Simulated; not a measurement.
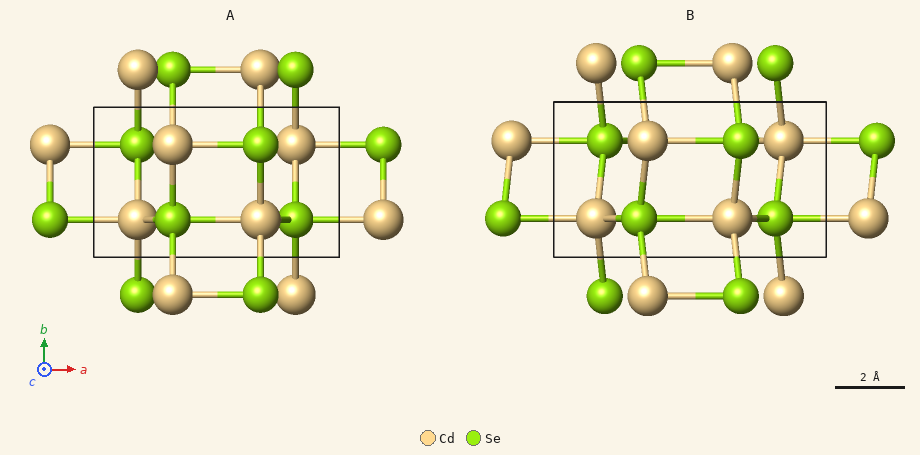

Two geometries of a crystal of CdSe (a generated structure, set up in Pnma) (coarse preliminary run), drawn at one scale. One is the start of a relaxation, the other its converged end. A ball-and-stick model of the cell of the calculation, seen along the c axis.

All numbers below come from an electronic-structure code, DFT PBE, scalar-relativistic, plane waves, PAW. Settings: plane-wave cutoff 420 eV; k-point mesh 4 × 4 × 4; occupations gaussian; smearing width 0.1 eV; no spin polarisation; cell and atoms relaxed; force threshold 0.04 eV/Å; at most 70 steps.

Which one is relaxed?

Answer. Structure B is the relaxed one. The largest moves relative to the cell, 0.22 Å, are those of Cd atoms. By element the largest moves are Cd 0.22 Å, Se 0.07 Å. Cell: a 7.216 → 8.000 Å (+10.9 %), b 4.408 → 4.563 Å (+3.5 %), c 7.410 → 7.444 Å (+0.5 %). Volume +15.3 %. Among the contacts that change: Cd–Se 2.582 → 2.741 Å, Cd–Se 2.580 → 2.699 Å, Cd–Se 2.577 → 2.626 Å. Bond angles that change, for instance: Se–Cd–Se 113.5° → 121.8°, Se–Cd–Se 118.5° → 114.6°, Se–Cd–Se 90.0° → 93.7°. The space group stays Pnma (No. 62). After 3 accepted moves (4 points after the start) the energy has fallen by 0.819 eV per cell of the calculation. Largest force component: 1.1 eV/Å at the start, 0.017 eV/Å at the end. Pressure: 6.97 GPa at the start and 0.14 GPa at the end. The SCF was repeated once at an unchanged geometry on a basis and grid sized afresh for the cell, which shifted the energy by 6.8 meV per cell of the calculation at most.

The PBE cell relaxation behind this (8 atoms in its input) needed 3.3 min of wall time on one thread of Arm Neoverse V1, with a peak memory of 0.76 GiB. Command: `dft run input.yaml --threads 1 --pin off --max-ram 2560MiB --backend cpu --events-out ev --progress --plain --runs-dir out`. The host was shared, and the program was a development build.
